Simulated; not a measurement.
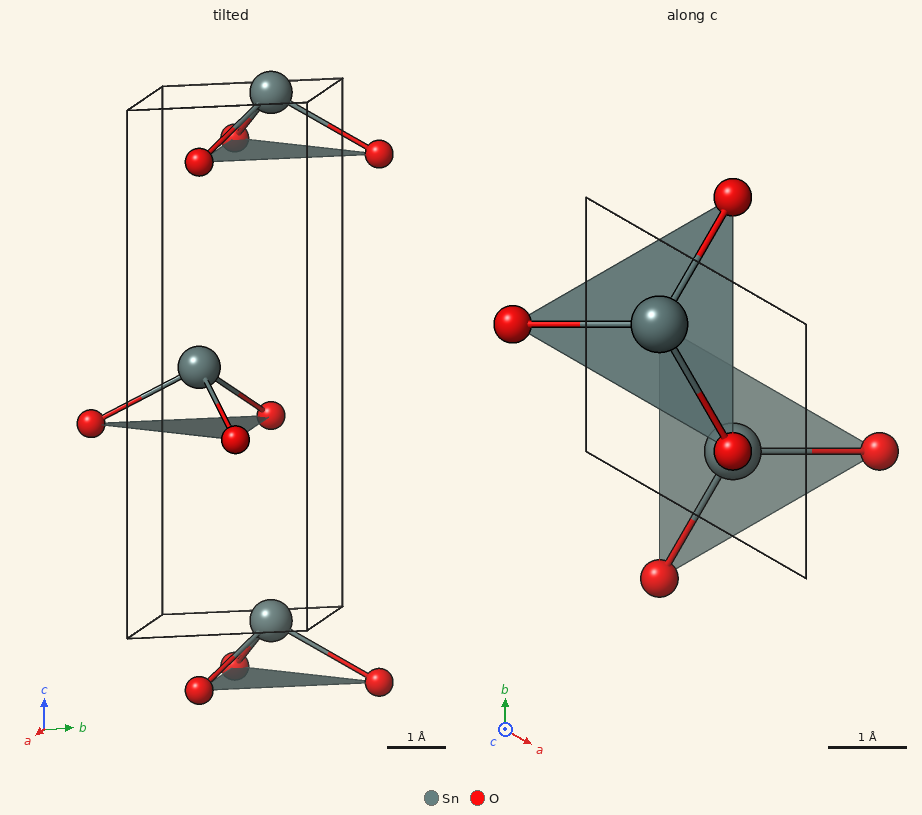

Shown here is a polyhedral view of the crystal, taken slightly off an axis and along the c axis. The parallelepiped is the conventional unit cell. Some atoms of the next cells are drawn as well.

SnO, space group P6_3mc (No. 186), a = 3.298 Å, b = 3.298 Å, c = 9.216 Å, α = 90.00°, β = 90.00°, γ = 120.00°. The structure was taken from a structure type filled with these elements by a generator (whether the compound takes this form wasn't checked). Earlier steps of the study, as a rule a relaxation of our own, may have changed the cell and positions, so they can lie some per cent off the listed ones. It went into a calculation with the program.

This one geometry was computed with an electronic-structure code (DFT, plane waves, PAW) at six levels of theory: HSE06, r2SCANh, LC-wPBE, PBE0, dielectric-dependent PBE0 (fraction 1/eps_inf of PBE) and LDA. It was relaxed beforehand with r2SCAN.

Which level gives the highest pressure at this volume, and what does that say about its equilibrium volume?

Highest: dielectric-dependent PBE0 (fraction 1/eps_inf of PBE) (1.1 GPa), which points to the largest equilibrium volume. Lowest, with the smallest volume: LC-wPBE (-2.1 GPa) and LDA (-2.0 GPa). Levels within 0.5 GPa of each other can't be told apart.

How does the band gap change with the level of theory?

LDA: a gap of 1.33 eV, indirect; HSE06: a gap of 1.91 eV, indirect; r2SCANh: a gap of 2.05 eV, indirect; dielectric-dependent PBE0 (fraction 1/eps_inf of PBE): a gap of 2.08 eV, indirect; PBE0: a gap of 2.57 eV, indirect; LC-wPBE: a gap of 6.15 eV, indirect.

Collect the results in a table.

| level | cutoff (eV) | k-mesh of the run's cell | gap (eV) | pressure (GPa) |
| --- | --- | --- | --- | --- |
| HSE06 | 420 | 6×6×2 | 1.91 | -0.2 |
| r2SCANh | 500 | 6×6×2 | 2.05 | -0.8 |
| LC-wPBE | 420 | 6×6×2 | 6.15 | -2.1 |
| PBE0 | 420 | 6×6×2 | 2.57 | -0.2 |
| dielectric-dependent PBE0 (fraction 1/eps_inf of PBE) | 420 | 6×6×2 | 2.08 | 1.1 |
| LDA | 420 | 12×12×4 | 1.33 | -2.0 |

Gaps are taken on the k-mesh, the band path or extra points of each run.

Time and hardware: 6 timed runs behind this (inputs of 4 atoms) needed 7 s to 2.3 min of wall time each (median 86 s), on 2 threads of Arm Neoverse V1. Among them: LDA single point, 7 s; LC-wPBE single point, 48 s; HSE06 single point, 86 s; PBE0 single point, 87 s; r2SCANh single point, 98 s. Launch command: `dft run input.yaml --threads 2 --pin off --max-ram 2211MiB --backend cpu --events-out ev --progress --plain --runs-dir out`. Each time covers all that its run computed. The hosts were shared, and the program was a development build.
